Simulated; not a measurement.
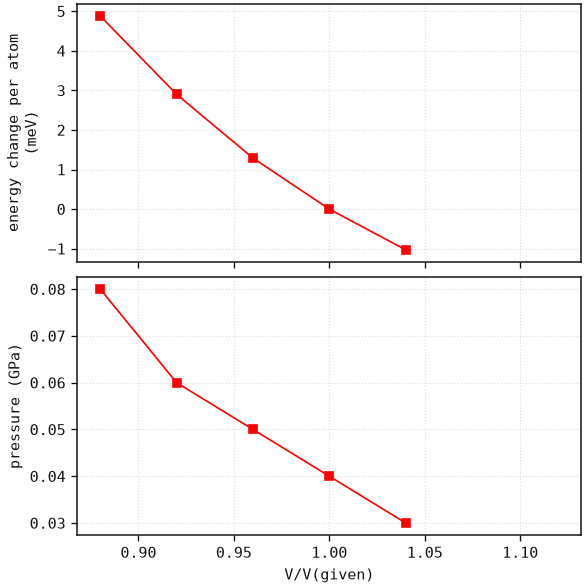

Plotted: energy change per atom and pressure against V/V(given) for Hg, space group Im-3m (No. 229).

Cell as given: a = 5.231 Å, b = 5.231 Å, c = 5.231 Å, α = 109.47°, β = 109.47°, γ = 109.47°; 1 atom.

Method: plane-wave DFT, scalar-relativistic PAW made under PBE with cores redone for the functional, no dispersion; the given relaxed cell is scaled uniformly, energy at zero smearing counts from the unscaled cell, pressure at the given Fermi-Dirac smearing is positive in compression. Level: revPBE, no spin polarisation.

wave cutoff 420 eV; smearing width 0.1 eV; k mesh 8×8×8.

V(given) is 110.17 Å³/atom.

The points at V/V(given) 1.08 and 1.12 are left out of the plot. What values does the calculation give there?

```tsv
V/V(given)	energy change per atom (meV)	pressure (GPa)
1.08	-1.83	0.03
1.12	-2.45	0.02
```

Caveats: no dispersion: the cell expands far past the measured one; the volumes run don't bracket the minimum of the energy, so any equilibrium value is extrapolated.

Run times: 7 timed runs behind this (revPBE equation of state) took 1.1 to 1.5 s of wall time each (median 1.1 s), on 2 threads of Arm Neoverse V1. The hosts were shared, and the program was a development build.
